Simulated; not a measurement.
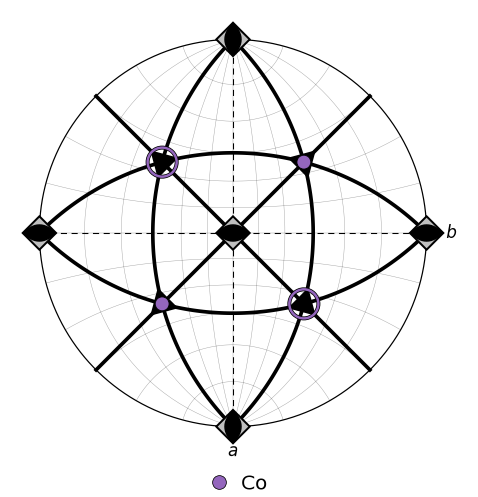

Crystal: Co, the end point of a relaxation with DFT, r2SCAN, plane waves (500 eV) with PAW, scalar-relativistic; the starting structure was generated, so it need not be a known form of this composition. Directions from one cobalt atom at (3/4, 3/4, 3/4) to its bonded neighbours, in stereographic projection down c (filled: above the plane of the page or in it, open: below). The drawing is computed from the coordinates (standard cell, symmetry found to 0.002 Å).

Neighbours are counted up to 2.44 Å for Co. The symmetry elements of the site are drawn in: heavy lines are mirror planes (a heavy rim: a mirror in the plane of the page); lens, triangle, square and hexagon are 2-, 3-, 4- and 6-fold axes, a lens in an open square is −4, a triangle in an open hexagon −6; thin dashed diameters join the ends of axes that lie in the page; a small open circle marks inversion.

```
Co
1.0
     5.03460    0.00000    0.00000
     0.00000    5.03460    0.00000
     0.00000    0.00000    5.03460
Co
8
Direct
  0.75000 0.75000 0.75000
  0.00000 0.50000 0.00000
  0.75000 0.25000 0.25000
  0.00000 0.00000 0.50000
  0.25000 0.75000 0.25000
  0.50000 0.50000 0.50000
  0.25000 0.25000 0.75000
  0.50000 0.00000 0.00000
```

### How many neighbours are there, and at what angles?

4: 4 Co at 2.18 Å. Angles between bonds: 109° (6×).

### What is the site's symmetry in the crystal?

Point group -43m (Td), order 24: three −4 axes, four threefold axes, six mirror planes. In Fd-3m, No. 227, origin choice 1 this is Wyckoff position 8b.

The r2SCAN relaxation behind this (2 atoms in its input) took 2.1 min on one thread of Intel Xeon Platinum 8259CL (Skylake/Cascade Lake). Command: `dft run input.yaml --threads 1 --pin off --max-ram 3584MiB --backend cpu --events-out ev --progress --plain --runs-dir out`. The host was shared with other jobs. The program was a development build.
